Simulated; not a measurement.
The input:

```
crystal:
  lattice:
    - [3.7455765325, 0.0, 0.0]
    - [-1.8727882662, 3.2437644289, 0.0]
    - [0.0, 0.0, 12.1425132589]
  atoms:
    - { symbol: Sn, position: [0.3333333333, 0.6666666667, 0.2929686596] }
    - { symbol: Sn, position: [0.6666666667, 0.3333333333, 0.7929686596] }
    - { symbol: Se, position: [0.0, 0.0, -0.0759427641] }
    - { symbol: Se, position: [0.0, 0.0, 0.4240572359] }
    - { symbol: S, position: [0.3333333333, 0.6666666667, 0.6737751045] }
    - { symbol: S, position: [0.6666666667, 0.3333333333, 0.1737751045] }
kpoints:
  mp_grid: { grid: [12, 12, 4] }
  band_path:
    path:
      - [0.0, 0.0, 0.0]
      - [0.5, 0.0, 0.0]
      - [0.3333333333, 0.3333333333, 0.0]
      - [0.0, 0.0, 0.5]
      - [0.5, 0.0, 0.5]
      - [0.3333333333, 0.3333333333, 0.5]
    npoints: 1
hamiltonian:
  xc: r2scan
  dispersion: rvv10
scf:
  occupations: { method: fermi_dirac, width: 0.03 }
  n_extra_bands: 5
output:
  forces: true
  stress: true
  eigenvalues: true
```

Command:
```bash
dft run input.yaml --threads 2 --pin off --max-ram 2211MiB --backend cpu --events-out ev --progress --plain --runs-dir out
```

Predict the main features of the density of states.

There is a gap; over the k points computed it is 1.04 eV (indirect; the smallest direct gap is 1.35 eV). Within the window shown, the tallest peak of the filled states lies 0.5 eV under the valence-band top, at about 7.9 states per eV and cell.

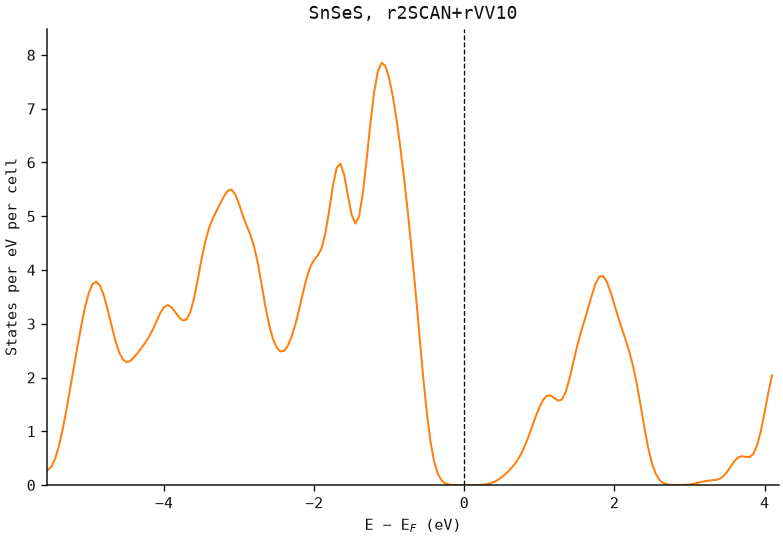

Density of states. Energies are counted from the Fermi level. The curve is built from the levels of the k mesh with Gaussians 0.3 eV wide, which also blur the band edges.

The r2SCAN+rVV10 single point behind this (6 atoms in its input) needed 33 s of wall time on 2 threads of Intel Xeon Platinum 8488C (Sapphire Rapids). The host was shared, and the program was a development build.
